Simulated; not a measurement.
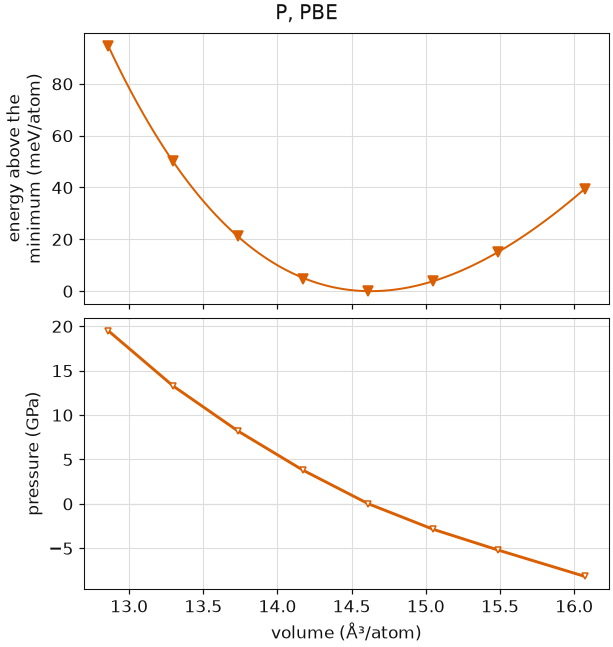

Plotted: energy above the minimum and pressure against volume for P, space group Pm-3m (No. 221).

Starting cell:
```xyz
1
Lattice="2.4473 0.0000 0.0000 0.0000 2.4473 0.0000 0.0000 0.0000 2.4397" Properties=species:S:1:pos:R:3 pbc="T T T"
P     0.0000    0.0000    1.2198
```

Method: third-order Birch-Murnaghan fit to density functional energies at scaled volumes of the given relaxed cell, shape and atoms relaxed at each volume (as far as symmetry leaves them free); energies count from the fitted minimum; plane waves with PAW datasets, Γ-centred k mesh. Level: PBE, no spin polarisation.

- wave cutoff: 420 eV
- k mesh: 22×22×24
- occupations: Gaussian
- smearing width: 0.1 eV

> What equilibrium volume and bulk modulus follow from the curve?

A third-order Birch–Murnaghan fit gives V0 = 14.63 Å³/atom, B0 = 108 GPa and B′ = 5.3.

> Read off the course of the pressure.

It falls from 19.52 GPa at volume 12.858 Å³/atom to −8.18 GPa at 16.073 Å³/atom, and changes sign near 14.61 Å³/atom.

> Is there a gap?

No, the levels on the k mesh show a metal at every point.

Wall times, where recorded: PBE fixed-volume relaxation (7 runs), 38 to 48 s each; PBE cell relaxation, 58 s. They ran on one thread of Intel Xeon Platinum 8375C (Ice Lake). The times give a sense of scale, and aren't a controlled comparison. The hosts were shared, and the program was a development build.
